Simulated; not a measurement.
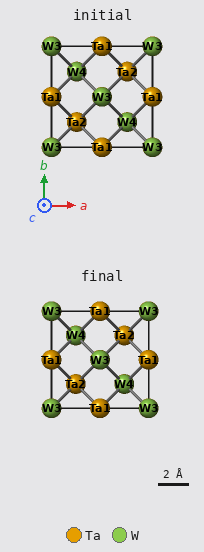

The structure of solid TaW (a generated structure, set up in Fd-3m) (coarse preliminary run) before (top) and after (bottom) a relaxation, at one scale.

Style: ball-and-stick. Shown: the conventional cell (4 times the calculation's cell), along the c axis. Lengths and directions refer to the drawn axes.

Method: DFT PBE, scalar-relativistic, plane waves, PAW. (plane-wave cutoff 420 eV; k-point mesh 4 × 4 × 4; occupations gaussian; smearing width 0.1 eV; no spin polarisation; cell and atoms relaxed; force threshold 0.04 eV/Å; at most 70 steps)

Describe what moved and what it gained.

The atoms keep their places relative to the cell (all moves are under 0.005 Å). The drawn cell changes as follows: a = b = c 6.756 → 6.495 Å (−3.9 %); the volume changes by −11.1 %. Among the contacts that change: Ta1–W3 3.378 → 3.248 Å, W3–W4 2.925 → 2.813 Å, Ta1–W4 2.925 → 2.813 Å, Ta1–Ta2 2.925 → 2.813 Å. The space group stays Fd-3m (No. 227). The energy falls by 172 meV per atom in 3 accepted moves (4 points after the start). All forces vanish by symmetry, so only the cell relaxes. Pressure: −23.23 GPa at the start and −0.05 GPa at the end. At 1 point the geometry stayed and the basis and grid were re-selected for the new cell (energy shift of 0.5 meV per atom at most each time). Cost: 7.6 s on 1 thread of Arm Neoverse V2, with other jobs on the host, peak memory 0.33 GiB.
